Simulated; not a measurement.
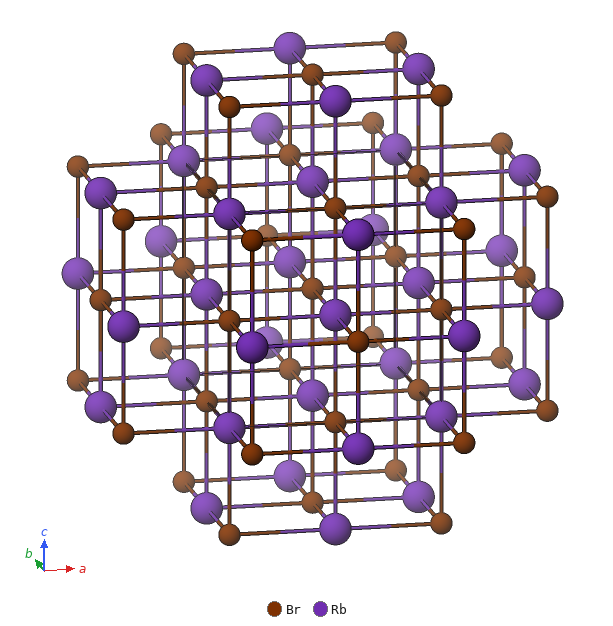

View slightly off an axis, drawn as a ball-and-stick model. The outline marks the drawn cell (a repeat of the simulation cell). Bonds that leave the box are completed with the atoms at their other ends.

RbBr, a = 6.818 Å, b = 6.818 Å, c = 6.950 Å, α = 90.00°, β = 90.00°, γ = 90.00°. Strictly the space group is I4/mmm (No. 139, within 0.01 Å). It is a distorted form of a face-centred cubic structure, space group Fm-3m (No. 225) within 0.25 Å: rock salt (NaCl type). The structure comes from a structure type filled with these elements by a generator (whether the compound takes this form wasn't checked). The cell was then strained or its atoms displaced on purpose. A calculation with the program used it as input.

This one geometry was computed with an electronic-structure code (DFT, plane waves, PAW) at three levels of theory: HSE06, r2SCAN and PBE. It was relaxed with r2SCAN and then strained.

**How does the band gap change with the level of theory?**

PBE: a gap of 4.35 eV, direct; r2SCAN: a gap of 4.95 eV, direct; HSE06: a gap of 5.51 eV, direct.

**Collect the results in a table.**

| level | cutoff (eV) | k-mesh of the run's cell | gap (eV) | pressure (GPa) |
| --- | --- | --- | --- | --- |
| HSE06 | 420 | 4×4×4 | 5.51 | 0.7 |
| r2SCAN | 500 | 6×6×6 | 4.95 | 0.4 |
| PBE | 420 | 6×6×6 | 4.35 | 1.0 |

Gaps are taken on the k-mesh, the band path or extra points of each run.

Wall time of the runs with 2 atoms in the input: PBE single point, 0.73 s; r2SCAN single point, 1.7 s; HSE06 single point, 11 s. They ran on 4 threads of Arm Neoverse V2. Launch command: `dft run input.yaml --threads 4 --pin off --max-ram 4608MiB --backend cpu --events-out ev --progress --plain --runs-dir out`. This isn't a like-for-like benchmark. The hosts were shared, so the times are rough. The program was a development build.
